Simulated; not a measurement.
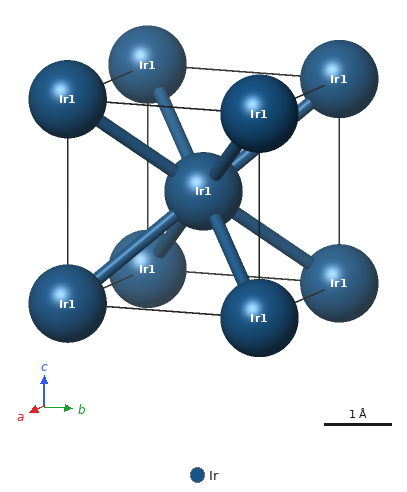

**Figure 1.** The structure as given in the input (ball-and-stick view of the cell 2 times as large as that of the calculation, set on its symmetry axes, seen slightly off an axis; atoms are numbered from 1 in the order of the input).

## Two runs on Ir

System: Ir (1 atom in the cell).
Method of run 1: DFT PBE, scalar-relativistic, plane waves, PAW, no spin polarisation.

The structure was made by a generator; it need not be a known phase. Text and figures count atoms from 1; the logs count them from 0 in places.

**The input, run 1**
```yaml
crystal:
  lattice:
    - [-1.5554577025, 1.5554577025, 1.5554577025]
    - [1.5554577025, -1.5554577025, 1.5554577025]
    - [1.5554577025, 1.5554577025, -1.5554577025]
  atoms:
    - { symbol: Ir, position: [0.0, 0.0, 0.0] }
basis:
  ecutwfc: 600
  ecutrho_ratio: 5
kpoints:
  mp_grid: { grid: [10, 10, 10] }
hamiltonian:
  xc: pbe
scf:
  occupations: { method: gaussian, width: 0.05 }
output:
  forces: true
  stress: true
  eigenvalues: true
```

Hardware: 2 threads of an Arm (aarch64) CPU, shared host.

**Output, shortened to warnings, some set-up lines, iterations and results (run 1)**
```
Basis set: ecut = 600 eV, 531 PW (Γ), exchange–correlation on 50×50×50 points (8 copies of the dense FFT grid, shifted against one another)
Symmetry: 48 space group operations
k-points: 47 of 1000
Initial density: superposition of atomic densities (neutral atoms: chi_scale 0, normalization atom), corrected by the library's trained network
[...]
SCF iter   1: F=—  HF=-11934.677058 eV  |F-HF|=—  |Δ(HF+E_count)|=         —  Δρ=6.29e-3  dr2=2.21e-3  ethr=1.77e-3  ⟨swp⟩=5.1  Hψ=3347  notcnv=0
SCF iter   2: F=—  HF=-11934.677218 eV  |F-HF|=—  |Δ(HF+E_count)|=   1.61e-4  Δρ=2.68e-3  dr2=2.88e-4  ethr=1.30e-5  ⟨swp⟩=2.1  Hψ=1183  notcnv=0
SCF iter   3: F=—  HF=-11934.677398 eV  |F-HF|=—  |Δ(HF+E_count)|=   1.80e-4  Δρ=1.34e-3  dr2=5.77e-5  ethr=1.69e-6  ⟨swp⟩=2.5  Hψ=901  notcnv=0
SCF iter   4: F=—  HF=-11934.677480 eV  |F-HF|=—  |Δ(HF+E_count)|=   8.20e-5  Δρ=8.72e-5  dr2=3.11e-7  ethr=3.40e-7  ⟨swp⟩=2.0  Hψ=765  notcnv=0
SCF iter   5: F=-11934.677480 eV  HF=-11934.677480 eV  |F-HF|=1.86e-9  |Δ(HF+E_count)|=   3.02e-7  Δρ=1.61e-5  dr2=1.06e-8  ethr=1.83e-9  ⟨swp⟩=2.2  Hψ=860  notcnv=0
SCF iter   6: F=-11934.677480 eV  HF=-11934.677480 eV  |F-HF|=2.11e-10  |Δ(HF+E_count)|=  8.22e-10  Δρ=1.87e-6  dr2=3.31e-10  ethr=6.21e-11  ⟨swp⟩=3.0  Hψ=1994  notcnv=0
SCF 1 converged in 6 iterations: F = -11934.677480 eV  dr2 = 3.31e-10
SCF converged after 6 iterations
Free energy (F): -11934.677480 eV
Harris-Foulkes:  -11934.677480 eV  (|F-HF|=2.11e-10)
Internal energy: -11934.672683 eV  (E = F + TS)
E sigma→0 (E₀):  -11934.675082 eV
Entropy (-TS):   -0.004797 eV (-4.797 meV/atom)
Fermi energy:    23.662295 eV
--- Per-component energies (eV) ---
  E_band       = -108.190132
  E_kinetic    = 622.797492
  E_local      = -1138.451093  (includes V_loc(G=0)·N_el)
  E_nonlocal   = 73.267347
  E_hartree    = 432.803151
  E_xc         = -267.334351
  E_vxc        = -299.222194  (∫ρ·V_xc dr)
  E_paw        = -9223.638710  (= ΣΔE_a)
  E_vpaw       = -232.188603  (= ΣTr[D̂ρ^β])
  E_aug_tail   = -0.000014  (compensation charges beyond the density's cutoff)
  E_ewald      = -2434.116504
  E_smearing   = -0.004797  (= −TS)
  E_closure    = -0.000000  (closes the sum)
  Σ components = -11934.677480   (vs F -11934.677480, Δ=0.00e0)
--- Forces (eV/Å), atoms counted from 1 ---
  atom   1  Ir     0.00000000    -0.00000000     0.00000000
  max |Σ_I F_I| component: 2.51e-31 eV/Å
--- Stress (GPa, compression-positive) ---
       -0.356955       0.000000      -0.000000
       -0.000000      -0.356955      -0.000000
       -0.000000      -0.000000      -0.356955
  P = ⅓ Tr σ = -0.3570 GPa (-3.570 kbar)
```

For run 2 the input was changed thus:
```diff
-  mp_grid: { grid: [10, 10, 10] }
+  mp_grid: { grid: [18, 18, 18] }
-  xc: pbe
+  xc: r2scan
```

What does this change do to the results?

The total energies belong to different methods, so their difference says nothing on which is more stable or more accurate. The pressure goes from −0.36 to −7.10 GPa. The functional changes from PBE to r2SCAN. The SCF takes 7 iterations against 6. The irreducible k-points go from 47 to 195.

**Output, shortened to warnings, some set-up lines, iterations and results (run 2)**
```
Basis set: ecut = 600 eV, 531 PW (Γ), exchange–correlation on 100×100×100 points (64 copies of the dense FFT grid, shifted against one another)
Symmetry: 48 space group operations
k-points: 195 of 5832
Initial density: superposition of atomic densities (neutral atoms: chi_scale 0, normalization atom), corrected by the library's trained network
[...]
SCF iter   1: F=—  HF=-11947.997525 eV  |F-HF|=—  |Δ(HF+E_count)|=         —  Δρ=1.41e-2  dr2=1.67e-2  dr2_τ=3.26e-2  ethr=1.77e-3  ⟨swp⟩=5.4  Hψ=14970  notcnv=0
SCF iter   2: F=—  HF=-11948.016932 eV  |F-HF|=—  |Δ(HF+E_count)|=   1.94e-2  Δρ=5.62e-3  dr2=1.08e-3  dr2_τ=8.44e-4  ethr=9.84e-5  ⟨swp⟩=2.4  Hψ=5796  notcnv=0  defer=72
SCF iter   3: F=—  HF=-11948.017679 eV  |F-HF|=—  |Δ(HF+E_count)|=   7.47e-4  Δρ=2.14e-3  dr2=1.59e-4  dr2_τ=3.14e-5  ethr=6.37e-6  ⟨swp⟩=2.1  Hψ=3060  notcnv=0  defer=72
SCF iter   4: F=—  HF=-11948.017842 eV  |F-HF|=—  |Δ(HF+E_count)|=   1.63e-4  Δρ=2.01e-4  dr2=3.57e-6  dr2_τ=3.68e-7  ethr=9.34e-7  ⟨swp⟩=2.0  Hψ=3365  notcnv=0  defer=72
SCF iter   5: F=—  HF=-11948.017836 eV  |F-HF|=—  |Δ(HF+E_count)|=   5.68e-6  Δρ=9.00e-5  dr2=1.16e-6  dr2_τ=1.62e-7  ethr=2.10e-8  ⟨swp⟩=2.1  Hψ=3975  notcnv=0  defer=72
SCF iter   6: F=—  HF=-11948.017836 eV  |F-HF|=—  |Δ(HF+E_count)|=   3.02e-7  Δρ=2.71e-5  dr2=1.07e-7  dr2_τ=3.19e-9  ethr=6.85e-9  ⟨swp⟩=2.3  Hψ=3265  notcnv=0  defer=72
SCF iter   7: F=-11948.017836 eV  HF=-11948.017836 eV  |F-HF|=2.12e-9  |Δ(HF+E_count)|=   2.85e-8  Δρ=4.65e-6  dr2=3.19e-9  dr2_τ=1.32e-10  ethr=5.88e-10  ⟨swp⟩=5.5  Hψ=8494  …
SCF 1 converged in 7 iterations: F = -11948.017836 eV  dr2 = 3.19e-9
SCF converged after 7 iterations
Free energy (F): -11948.017836 eV
Harris-Foulkes:  -11948.017836 eV  (|F-HF|=2.12e-9)
Internal energy: -11948.012604 eV  (E = F + TS)
E sigma→0 (E₀):  -11948.015220 eV
Entropy (-TS):   -0.005232 eV (-5.232 meV/atom)
Fermi energy:    23.391206 eV
--- Per-component energies (eV) ---
  E_band       = -126.031057
  E_kinetic    = 623.037485
  E_local      = -1141.502837  (includes V_loc(G=0)·N_el)
  E_nonlocal   = 74.751842
  E_hartree    = 434.681181
  E_xc         = -254.550891
  E_vxc        = -332.301047  (∫ρ·V_xc dr)
  E_paw        = -9249.995972  (= ΣΔE_a)
  E_vpaw       = -240.088195  (= ΣTr[D̂ρ^β])
  E_aug_tail   = -0.000014  (compensation charges beyond the density's cutoff)
  E_vtau       = 20.711617  (kinetic-family band-sum trace: ∫τ·v_τ [+ j·A + Jᵃ·Aᵃ] dr)
  E_ewald      = -2434.116504
  E_core_change = -0.316894  (= ΣΔE_core)
  E_smearing   = -0.005232  (= −TS)
  E_closure    = 0.000000  (closes the sum)
  Σ components = -11948.017836   (vs F -11948.017836, Δ=0.00e0)
--- Forces (eV/Å), atoms counted from 1 ---
  atom   1  Ir    -0.00000000    -0.00000000     0.00000000
  max |Σ_I F_I| component: 3.39e-32 eV/Å
--- Stress (GPa, compression-positive) ---
       -7.104168      -0.000000      -0.000000
       -0.000000      -7.104168      -0.000000
        0.000000      -0.000000      -7.104168
  P = ⅓ Tr σ = -7.1042 GPa (-71.042 kbar)
```

**The two runs side by side**

```csv
quantity,run 1,run 2
outcome,converged,converged
free energy per atom (eV),−11934.6775,−11948.0178
"energy per atom, smearing taken to zero (eV)",−11934.6751,−11948.0152
pressure (GPa),−0.36,−7.10
largest force (eV/Å),0.000,0.000
SCF iterations,6,7
irreducible k-points,47,195
plane waves at Γ,531,531
wall time (shared host),0.63 s,3.5 s
```

For both runs: Spin–orbit coupling is left out, which matters for Ir. For run 2: The cell is under a tension of 7.1 GPa at this level, so it is not at its volume of zero pressure.
